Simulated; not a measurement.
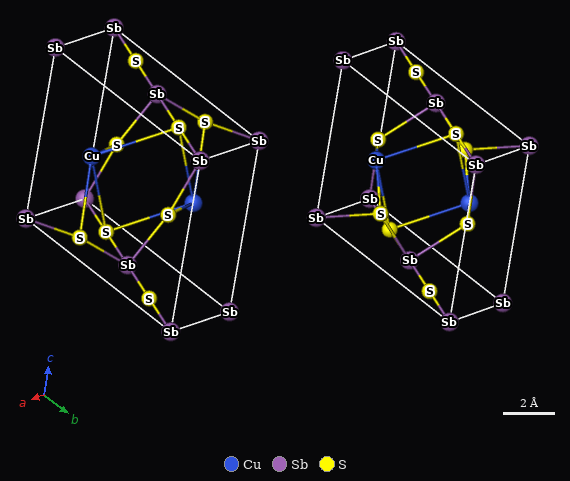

Two geometries of crystalline CuSbS3 (built on the SrTiO3-140 type type), drawn at one scale. One is the start of a relaxation, the other its converged end. Style: ball-and-stick. Shown: the cell of the calculation, slightly off an axis.

All numbers below come from an electronic-structure code, DFT, PBEsol, plane waves, PAW. (plane-wave cutoff 420 eV; k-point mesh 4 × 4 × 4; occupations fermi dirac; smearing width 0.03 eV; no spin polarisation; cell and atoms relaxed; force threshold 0.01 eV/Å; at most 120 steps)

Which one is relaxed?

Answer. The right one is the relaxed one. After 9 accepted moves (12 points after the start) the energy has fallen by 505 meV per atom. Largest force component: 0.32 eV/Å at the start, 0.00033 eV/Å at the end. Pressure: −6.85 GPa at the start and −0.01 GPa at the end. The line search rejected the trial steps at points 7, 9 of the run, counted from 0. The SCF was repeated once at an unchanged geometry on a basis and grid sized afresh for the cell, which shifted the energy by 1.0 meV per atom at most. The largest moves relative to the cell, 1.07 Å, are those of S atoms. Cu and Sb stay in place. The drawn cell changes as follows: a = b = c 7.388 → 6.807 Å (−7.9 %), α 120.2° → 120.6°, β 120.2° → 120.6°, γ 89.7° → 89.0°; the volume changes by −22.3 %. Some distances before and after: S–S 4.775 → 2.240 Å, Cu–S 3.543 → 2.674 Å, Cu–S 3.686 → 3.373 Å, S–Sb 2.618 → 2.428 Å. Bond angles that change, for instance: Sb–S–Sb 170.4° → 124.1°. The space group stays I4/mcm (No. 140).

The PBEsol relaxation behind this (10 atoms in its input) needed 63 s on 4 threads of Arm Neoverse V1, with a peak memory of 0.89 GiB. The command was `dft run input.yaml --threads 4 --pin off --max-ram 4608MiB --backend cpu --events-out ev --progress --plain --runs-dir out`. The host was shared, so the time is rough. The program was a development build.
